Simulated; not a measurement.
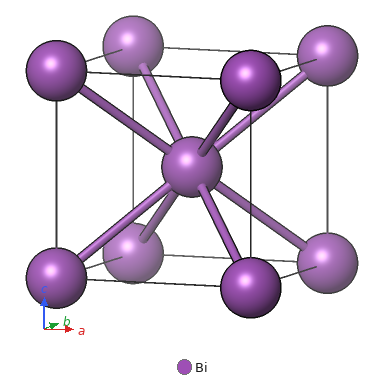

System: Bi, space group Im-3m (No. 229). The picture shows the conventional cell.

Starting cell:
```
Bi
1.0
    -2.04793    2.04793    2.04793
     2.04793   -2.04793    2.04793
     2.04793    2.04793   -2.04793
Bi
1
Cartesian
  0.0000 0.0000 0.0000
```

Input of one of the runs behind the figure:
```
crystal:
  lattice:
    - [-2.0202554354, 2.0202554354, 2.0202554354]
    - [2.0202554354, -2.0202554354, 2.0202554354]
    - [2.0202554354, 2.0202554354, -2.0202554354]
  atoms:
    - { symbol: Bi, position: [0.0, 0.0, 0.0] }
hamiltonian:
  xc: blyp
  pseudopotentials:
    kind: paw
    paw:
      Bi: "pseudopotentials/Bi.paw"
basis:
  ecutwfc: 420
  fft_grid_basis: typed
kpoints:
  mp_grid: { grid: [12, 12, 12], shift: [0, 0, 0] }
magnetization:
  spin_polarized: false
scf:
  occupations: { method: fermi_dirac, width: 0.1 }
  lower_state_search: "off"
output:
  stress: true
  write_density: true
  write_potential: true
  elf: true
  volumetric_format: npy
```

Computed with an electronic-structure code: plane-wave DFT, scalar-relativistic PAW made under PBE with cores redone for the functional, no dispersion; the given relaxed cell is scaled uniformly, energy at zero smearing counts from the unscaled cell, pressure at the given Fermi-Dirac smearing is positive in compression. Level: BLYP, no spin polarisation.

- wave cutoff: 420 eV
- smearing width: 0.1 eV
- k mesh: 12×12×12

V(given) is 34.36 Å³/atom.

Predict the energy change per atom and pressure against V/V(given). The V/V(given) takes the values 0.88, 0.92, 0.96, 1.00, 1.04, 1.08, 1.12.

A third-order Birch–Murnaghan fit gives V0 = 34.15 Å³/atom, B0 = 40.7 GPa and B′ = 4.8. The energy change per atom is 72.05 meV at V/V(given) 0.88 and 55.15 meV at 1.12; the lowest computed point is at V/V(given) 1.00 (0.00 meV), and no other minimum shows. The pressure falls from 6.75 GPa at V/V(given) 0.88 to −3.59 GPa at 1.12, and changes sign near 1.00.

```csv
V/V(given),energy change per atom (meV),pressure (GPa)
0.88,72.05,6.75
0.92,27.77,3.89
0.96,5.29,1.64
1.00,0.00,-0.15
1.04,8.30,-1.56
1.08,27.40,-2.69
1.12,55.15,-3.59
```

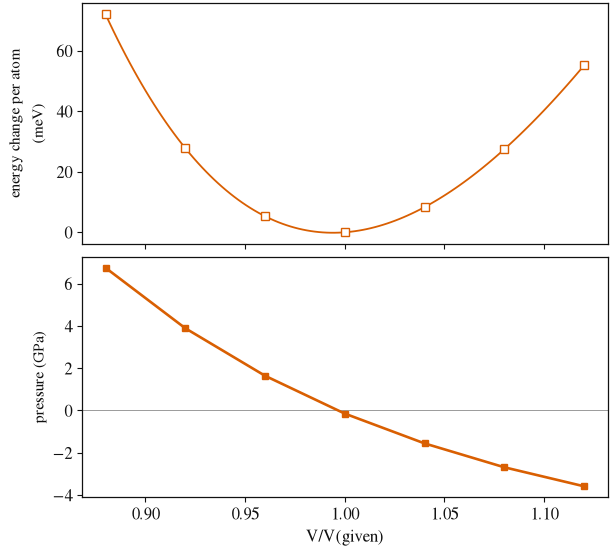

Timing: 7 timed runs behind this (BLYP equation of state) needed 0.87 to 1.6 s of wall time each (median 1.3 s), on 2 threads of Arm Neoverse V1. The hosts were shared with other jobs. The program was a development build.
